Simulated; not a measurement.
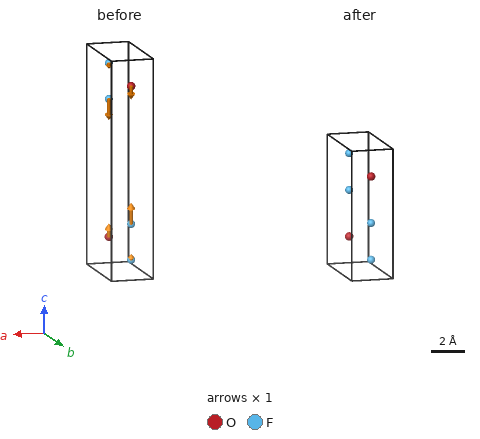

The structure of crystalline OF2 (built on the MoS2-164 type type) before (left) and after (right) a relaxation, at one scale. The orange arrows give the displacements (the part carried along by the change of the cell is left out), at their true length.

A ball-and-stick model of the cell of the calculation, seen from a free direction.

The calculation used DFT, r2SCAN+rVV10, plane waves, PAW. Settings: plane-wave cutoff 500 eV; k-point mesh 12 × 12 × 2; occupations fermi dirac; smearing width 0.03 eV; no spin polarisation; cell and atoms relaxed; force threshold 0.01 eV/Å; at most 120 steps.

What changed between the two?

The largest moves relative to the cell, 1.55 Å, are those of F atoms. Largest moves by element: F 1.55 Å, O 0.98 Å. The drawn cell changes as follows: a = b 2.630 → 2.590 Å (−1.5 %), c 15.983 → 9.423 Å (−41.0 %); the volume changes by −42.9 %. The space group (tolerance 0.01 Å) goes from P-3m1 (No. 164) to P6_3/mmc (No. 194). After 23 accepted moves (27 points after the start) the energy has fallen by 29.7 meV per atom. The largest force component goes from 0.16 to 0.00056 eV/Å. The pressure goes from −0.36 to 0.00 GPa. The line search rejected the trial steps at points 11, 21 of the run, counted from 0. At 2 points the geometry stayed and the basis and grid were re-selected for the new cell (energy shift of 5.1 meV per atom at most each time).

Run time: a run of the r2SCAN+rVV10 relaxation behind this (6 atoms in its input) took 3.8 min (wall time) on 2 threads of AMD EPYC 7R43 (Zen 3), with a peak memory of 0.82 GiB. Command: `dft run input.yaml --threads 2 --pin off --max-ram 2211MiB --backend cpu --events-out ev --progress --plain --runs-dir out`. The host was shared, so the time is rough. The program was a development build.
